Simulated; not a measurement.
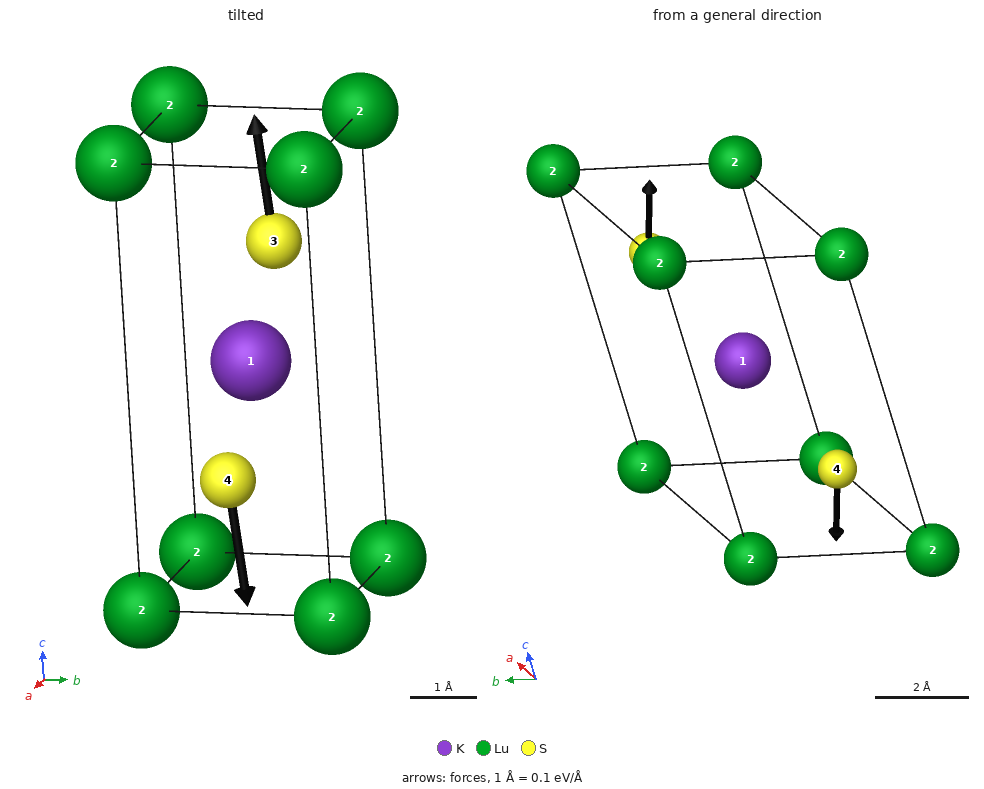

Structure drawing (spheres-only), viewed slightly off an axis and from a general direction. The edges of the cell (the run's own, in a reduced setting) are marked. The arrows are the computed forces on the atoms.

System: KLuS2. The calculation used an electronic-structure code, DFT PBEsol, scalar-relativistic, plane waves, PAW, with an energy cutoff of 420 eV, k-points about 0.18 Å⁻¹ apart, Gaussian smearing of 0.05 eV, no spin polarisation.

Q: Judging by the arrows, is the geometry relaxed?

A: No. The atoms still feel forces of up to about 0.16 eV/Å, above a usual threshold of 0.01 to 0.03 eV/Å.

Q: On which atom is the force largest?

A: S3 and S4, about 0.16 eV/Å.

It derives from a structure type known for this compound. Earlier steps of the study may have refined or changed the cell and positions. It went into a calculation with the program.

A run of the PBEsol single point behind this (4 atoms in its input) needed 13 s on 2 threads of Arm Neoverse V1, with a peak memory of 0.53 GiB. The host was shared with other jobs. The program was a development build.
